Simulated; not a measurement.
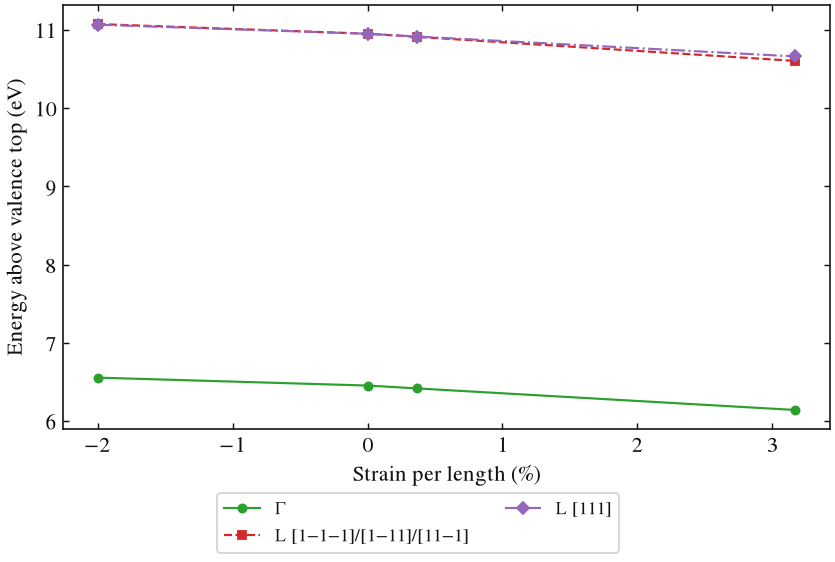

Lowest conduction level at each named k point, counted from the valence-band top at Γ.

System: rocksalt NaF, space group Fm-3m (No. 225), 2 atoms in the primitive cell, relaxed with r2SCAN; unstrained, cubic a = 4.594 Å. The cell is strained biaxially in the (111) plane; the length along [111] is relaxed again with r2SCAN. Points keep the names of the unstrained cell; those that the strain makes unlike carry their directions on the cubic axes x, y, z. Level of theory: PBE, built-in PAW set, no spin polarisation, no spin-orbit coupling, 10×10×10 k mesh, 420 eV cutoff, Fermi-Dirac smearing of 0.02 eV.

How does the strain split the L points of the conduction band?

Answer. Unstrained, the L points are equivalent. At +3.17 % the lowest conduction level is 10.60 eV at L [1−1−1]/[1−11]/[11−1] and 10.66 eV at L [111] above the valence top, a splitting of 0.06 eV, or 18 meV for each 1 % of strain on average.

Which of these conduction levels is lowest, and does that change?

Answer. The lowest is the one at Γ, over the whole range, so among these points the gap stays direct.

The values:
| strain | Γ (eV) | L [1−1−1]/[1−11]/[11−1] (eV) | L [111] (eV) |
| --- | --- | --- | --- |
| −2 % | 6.56 | 11.07 | 11.06 |
| 0 % | 6.46 | 10.95 | 10.95 |
| +0.37 % | 6.42 | 10.91 | 10.91 |
| +3.17 % | 6.14 | 10.60 | 10.66 |

The strain splits the threefold valence top at Γ, and levels count from its highest part. LDA, GGA and most meta-GGA functionals understate gaps.

Cost: 4 timed runs behind this (PBE single point; inputs of 2 atoms) took 0.83 to 1.4 s of wall time each, on 2 to 4 threads of Arm Neoverse N1 (where recorded). Launch command of the longest: `dft run input.yaml --threads 2 --pin off --max-ram 2211MiB --backend cpu --events-out ev --progress --plain --runs-dir out`. Some hosts were shared, and the program was a development build.
